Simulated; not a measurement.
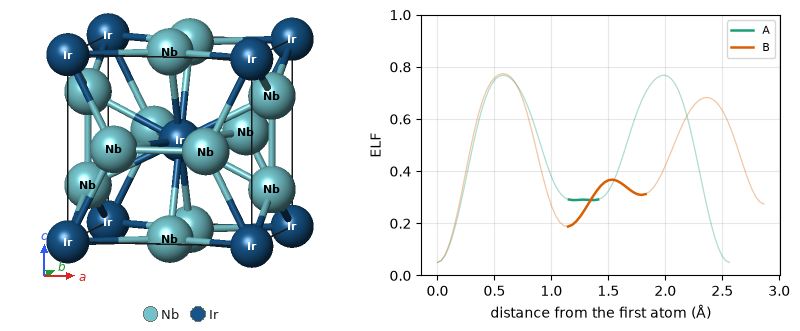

Figure. Nb₃Ir. ELF along straight lines between neighbouring atoms. Thin, pale parts lie inside the atomic spheres. The structure is drawn too.

Space group Pm-3n; built by placing these elements on a known structure type; computed pressure about 6 GPa in this cell; computed without spin polarisation.

Method: DFT, PAW plane waves, PBE.

Core electrons are frozen (PAW), and the valence fields are smoothed inside the atomic spheres.

Question: Which curve belongs to which contact (Nb–Ir and Nb–Nb)? The first atom named is at distance zero.

Answer: Curve A: Nb–Nb (2.56 Å): the ELF is about 0.30 at the midpoint: no localised pair shows between them. Curve B: Nb–Ir (2.87 Å): the ELF is about 0.35 at the midpoint.

Time and hardware: the run behind this (8 atoms in its input) needed 79 s of wall time on one thread (processor not recorded). The program was a development build.
